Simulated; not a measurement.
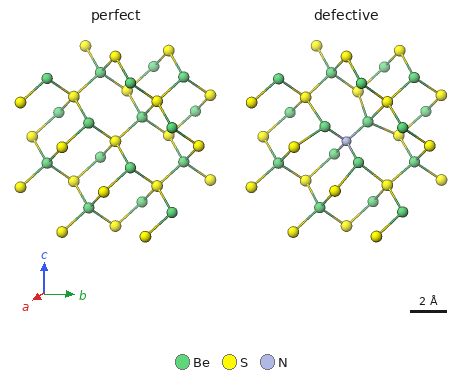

Left: perfect BeS. Right: the same region with one point defect, after relaxing the atoms in a supercell of 64 sites. The picture is a ball-and-stick view of the atoms within 6.0 Å of one point, in a slice 5.0 Å thick across the line of sight, seen from a free direction.

The calculation used DFT, PBEsol, PAW, plane waves. Settings: plane-wave cutoff 420 eV; k-point mesh 1 × 1 × 1; mesh shifted by (0.25, 0.25, 0.25); no spin polarisation. Fermi-Dirac smearing of 0.01 eV. A uniform background neutralises the charged cell. The axes drawn are those of the host's conventional cell.

**Which defect is it?**

A sulfur atom is replaced by nitrogen.

The charge state of the cell is −1.

**What does the relaxation do around it?**

In the host the S atom has 4 Be at 2.09 Å; the N atom ends with 4 Be at 1.68 to 1.69 Å. Of the host's atoms, a beryllium atom moves furthest from its site, by 0.41 Å.

Limits of the set-up: the cell is charged, on a uniform background, and energies carry no finite-size correction.

Cost: the PBEsol relaxation behind this (64 atoms in its input) took 4.3 s of wall time on one NVIDIA GB200 GPU, with 8 threads of Arm Neoverse V2. The machine was shared with other jobs. The program was a development build.
